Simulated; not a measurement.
La (Fm-3m, No. 225): a calculation's starting geometry; the starting structure was generated, so it need not be a known form of this composition.

Space group Fm-3m (No. 225). a = 5.298 Å, b = 5.298 Å, c = 5.298 Å, α = 90.00°, β = 90.00°, γ = 90.00°
```csv
atom,site,symmetry,x,y,z
La,4a,m-3m,0.0000,0.0000,0.0000
```

> What will an integrated-DPC-like image along [111] show? Simulated as the projected potential of neutral atoms (B = 0.8 Å²) blurred by a 1.18 Å probe, the thin-sample limit of integrated differential phase contrast. The display is stretched by a gamma of 0.65; percentages refer to the linear signal. Shot noise was added.

The columns repeat on a hexagonal net with a repeat of 2.16 Å (plane group p6mm). All columns are alike (La). The shortest distance between visible columns is 2.16 Å in projection. Along the beam the structure repeats every 9.18 Å (by the cell; the image doesn't show it).

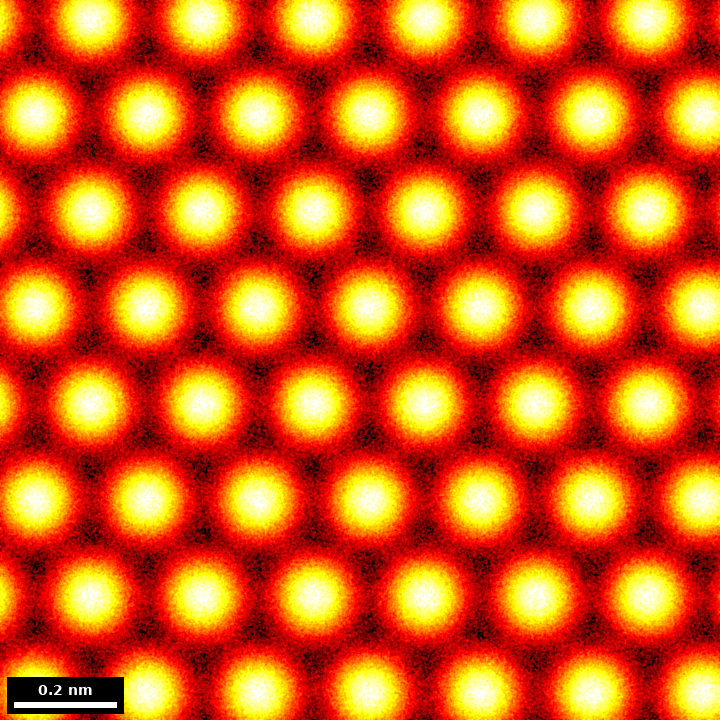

The simulated image.

The r2SCAN single point behind this took 16 s of wall time on 2 threads (processor not recorded). The program was a development build.
